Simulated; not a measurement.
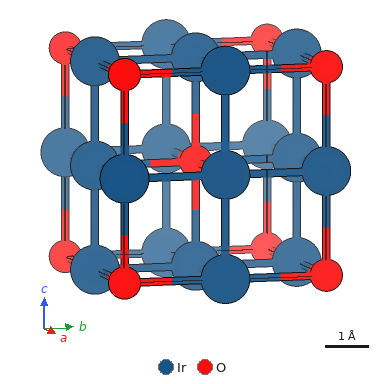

We look at a ball-and-stick model of the crystal slightly off an axis. One conventional unit cell is framed, with atoms on its boundary repeated. Cell: a = 4.95 Å, b = 4.95 Å, c = 4.95 Å, α = 90.00°, β = 90.00°, γ = 90.00°.

The initial geometry was a random cell made by a generator, so it need not be a real form of the compound. Earlier steps of the study may have refined or changed the cell and positions. It was run through an electronic-structure code as a DFT input.

> Describe the arrangement of the atoms.

This is Ir₃O. The space group is Im-3m (No. 229); the lattice is body-centred cubic. The cell comprises 2 formula units: 6 Ir, 2 O. Each Ir has four Ir and two O in an octahedral arrangement (about 2.5 Å to Ir, 2.5 Å to O). O is surrounded by six Ir in an octahedral arrangement at about 2.5 Å. The bonds build a three-dimensional framework.

All computed values are from DFT PBE, scalar-relativistic, plane waves, PAW. Settings: a kinetic-energy cutoff of 420 eV, k-points about 0.13 Å⁻¹ apart, Gaussian smearing of 0.1 eV, no spin polarisation.

> Does it come out as a metal, or with a gap?

No gap: in this calculation bands cross the Fermi level.

> What net charge does each kind of atom have (Bader)?

Ir +0.25 e; O -0.76 e.

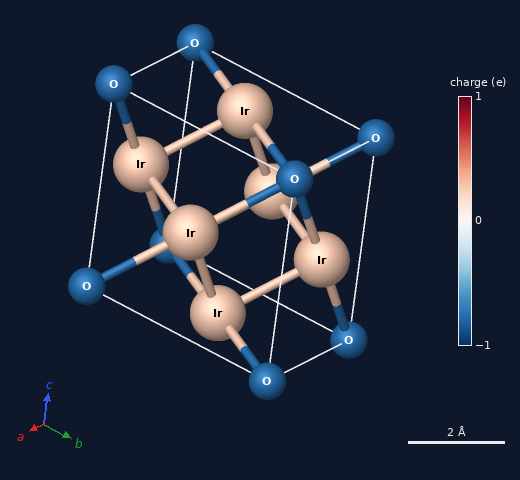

The atoms coloured by those charges. The run's cell of 4 atoms is drawn, so axes and origin can differ from the first picture.

> Is this the optimised geometry for these settings?

Yes. All forces vanish to within 0.01 eV/Å. The pressure is 0.0 GPa, close to zero.

Timing: the PBE single point behind this (4 atoms in its input) took 60 s of wall time on one thread of Arm Neoverse V1, with a peak memory of 0.49 GiB. Command: `dft run input.yaml --threads 1 --pin off --max-ram 2560MiB --backend cpu --events-out ev --progress --plain --runs-dir out`. The host was shared with other jobs. The program was a development build.
